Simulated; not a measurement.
Th₂N₃ (space group P-3m1, No. 164): the geometry relaxed at fixed volume with DFT PBEsol, scalar-relativistic, plane waves, PAW.

```cif
data_structure
_symmetry_space_group_name_H-M 'P-3m1'
_symmetry_Int_Tables_number 164
_cell_length_a 3.8789
_cell_length_b 3.8789
_cell_length_c 6.0558
_cell_angle_alpha 90.000
_cell_angle_beta 90.000
_cell_angle_gamma 120.000
_cell_volume 78.91
loop_
_atom_site_label
_atom_site_type_symbol
_atom_site_symmetry_multiplicity
_atom_site_Wyckoff_symbol
_atom_site_fract_x
_atom_site_fract_y
_atom_site_fract_z
_atom_site_occupancy
Th1 Th 2 d 0.33333 0.66667 0.24762 1
N1 N 1 a 0.00000 0.00000 0.00000 1
N2 N 2 d 0.33333 0.66667 0.64200 1
```

Bonds are taken as N–Th below 3 Å; no other contact counts. Atoms with one bond or none are removed and atoms with two bonds are replaced by edges, until no such atom is left.

What net does this leave?

The result is a trinodal (4,6,7)-connected, three-periodic net: N(2d) is a 4-connected node; N(1a) is a 6-connected node; Th is a 7-connected node, in the ratio 2:1:2. It is a single net, without interpenetration.

```csv
node,links,point symbol,coordination sequence
N(2d),4,4⁶,4 18 31 83 79 162
N(1a),6,4¹²·6³,6 24 30 74 84 186
Th,7,4¹²·6⁹,7 15 46 53 121 117
```

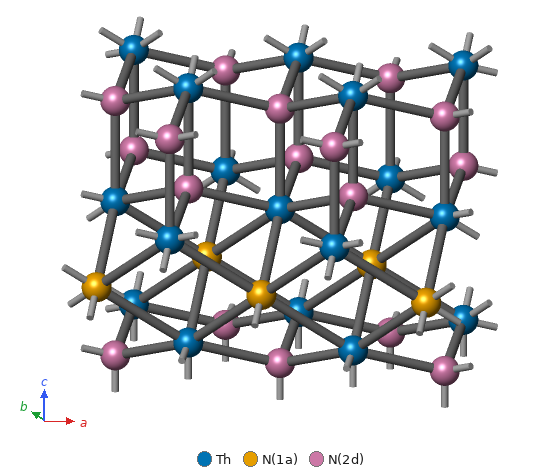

Nodes are coloured by topological kind. Edges to nodes outside the piece are drawn as stubs.

Timing: the PBEsol fixed-volume relaxation behind this (5 atoms in its input) needed 3.5 s of wall time on 8 threads (processor not recorded). Launch command: `dft run input.yaml --threads 8 --pin off --max-ram 12288MiB --backend cpu --events-out ev --progress --plain --runs-dir out`. The program was a development build.
